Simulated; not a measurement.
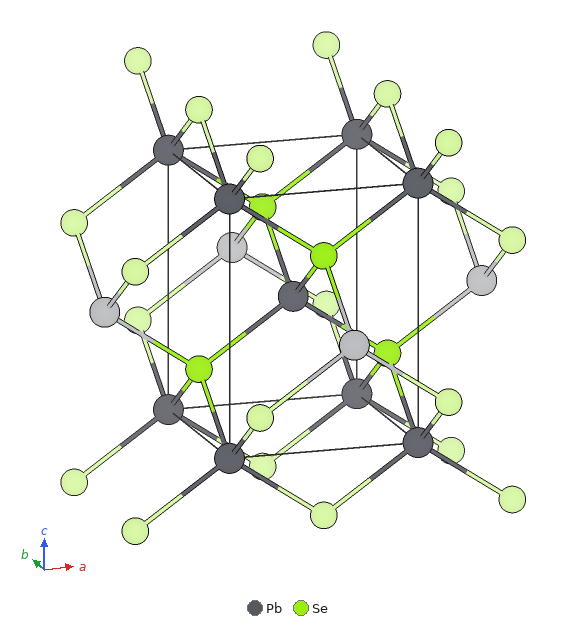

The image is a ball-and-stick drawing of a crystal, viewed slightly off an axis. The frame is the conventional unit cell; atoms at its boundary are shown with their periodic copies. Bonds that leave the box are completed with the atoms at their other ends, in fainter colours.

PbSe, space group I-4m2 (No. 119), a = 5.051 Å, b = 5.051 Å, c = 6.846 Å, α = 90.00°, β = 90.00°, γ = 90.00°. Provenance: a structure type filled with these elements by a generator (whether the compound takes this form wasn't checked). The cell was then strained or its atoms displaced on purpose. A calculation with the program used it as input.

This one geometry was computed with an electronic-structure code (DFT, plane waves, PAW) at three levels of theory: r2SCAN, HSE06 and PBE. It was relaxed with r2SCAN and then strained.

> How does the band gap change with the level of theory?

PBE: a gap of 0.78 eV, indirect; r2SCAN: a gap of 0.96 eV, indirect; HSE06: a gap of 1.14 eV, indirect.

> Collect the results in a table.

| level | cutoff (eV) | k-mesh of the run's cell | gap (eV) | pressure (GPa) |
| --- | --- | --- | --- | --- |
| r2SCAN | 500 | 6×6×6 | 0.96 | -2.4 |
| HSE06 | 420 | 4×4×4 | 1.14 | -2.3 |
| PBE | 420 | 6×6×6 | 0.78 | -1.7 |

Gaps are taken on the k-mesh, the band path or extra points of each run.

Wall-clock times with 2 atoms in the input: PBE single point, 1.6 s; r2SCAN single point, 3.4 s; HSE06 single point, 25 s. They ran on 4 threads (processor not recorded). The times give a sense of scale, and aren't a controlled comparison. The program was a development build.
